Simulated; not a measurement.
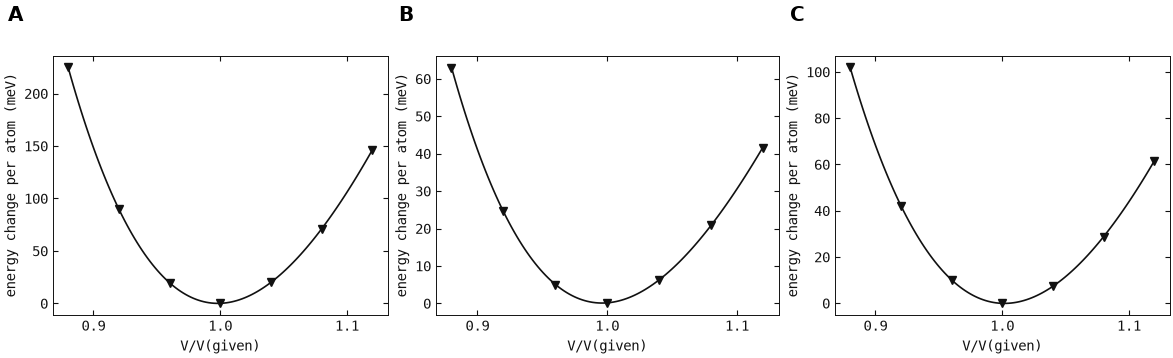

Each panel shows the energy change per atom against V/V(given) for one of these solids: Bi, P6/mmm (No. 191), 30.4 Å³/atom; In, Pm-3m (No. 221), 27.4 Å³/atom; Rh, P6_3/mmc (No. 194), 13.5 Å³/atom.

Computed with an electronic-structure code: plane-wave DFT, scalar-relativistic PAW made under PBE with cores redone for the functional, no dispersion; the given relaxed cell is scaled uniformly, energy at zero smearing counts from the unscaled cell, pressure at the given Fermi-Dirac smearing is positive in compression. Level: PBEsol, no spin polarisation.

### Match the panels to the solids.

A is Rh (energy change per atom from 0 meV to 225 meV, V0 13.52 Å³/atom, B0 294 GPa); B is In (energy change per atom from 0.00 meV to 62.99 meV, V0 27.28 Å³/atom, B0 41.2 GPa); C is Bi (energy change per atom from 0 meV to 102 meV, V0 30.43 Å³/atom, B0 57.2 GPa).

Time and hardware: 21 timed runs behind this (PBEsol equation of state) took 0.7 to 2.4 s of wall time each (median 1.5 s), on 2 threads of various AMD EPYC, Arm Neoverse and Intel Xeon processors. The hosts were shared with other jobs. The program was a development build.
